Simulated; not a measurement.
**Geometry relaxation of Si16H (charge +1) (part 3 of 3)**

Continued. System: Si16H (defect cell, 17 atoms in the cell, total charge +1). Method: DFT PBE, scalar-relativistic, plane waves, PAW, no spin polarisation; cutoff 420 eV, 2×2×2 k-mesh, Gaussian smearing of 0.05 eV. It belongs to a series of runs on one base structure; here: end point A relaxed.

Geometry of the input (Å; fractional positions):
```
0.0000  5.4300  5.4300
5.4300  0.0000  5.4300
5.4300  5.4300  0.0000
Si 0.0000  0.0000  0.0000
Si 0.1250  0.1250  0.1250
Si -0.0000  0.0000  0.5000
Si 0.1250  0.1250  0.6250
Si -0.0000  0.5000  0.0000
Si 0.1250  0.6250  0.1250
Si -0.0000  0.5000  0.5000
Si 0.1250  0.6250  0.6250
Si 0.5000  -0.0000  0.0000
Si 0.6250  0.1250  0.1250
Si 0.5000  0.0000  0.5000
Si 0.6250  0.1250  0.6250
Si 0.5000  0.5000  0.0000
Si 0.6250  0.6250  0.1250
Si 0.5000  0.5000  0.5000
Si 0.6250  0.6250  0.6250
H  0.7450  0.2542  0.2663
```

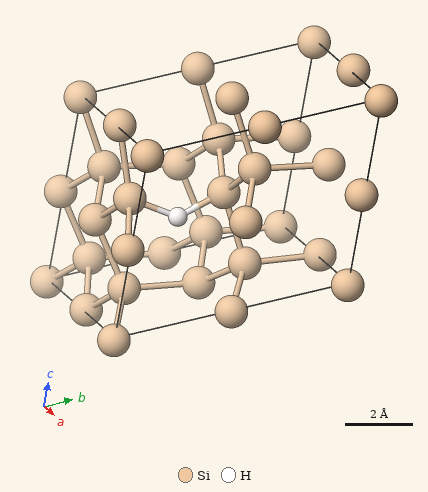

Figure 1. The geometry at step 12 of the log (ball-and-stick view of the cell of the calculation, seen slightly off an axis).

### Key numbers

- outcome: converged
- electrons treated: 64
- free energy: −10192.6431 eV
- Fermi energy: 6.311 eV
- final volume: 320.21 Å³
- largest force (length of the vector) at the end: 0.013 eV/Å
- hardware: 1 thread of Arm Neoverse N1, 98 GiB of memory available, shared host
- wall time: 2.3 min
- peak memory: 0.56 GiB

### Notes

The k-point mesh may be coarse for a cell of this size, so the results may not be converged.
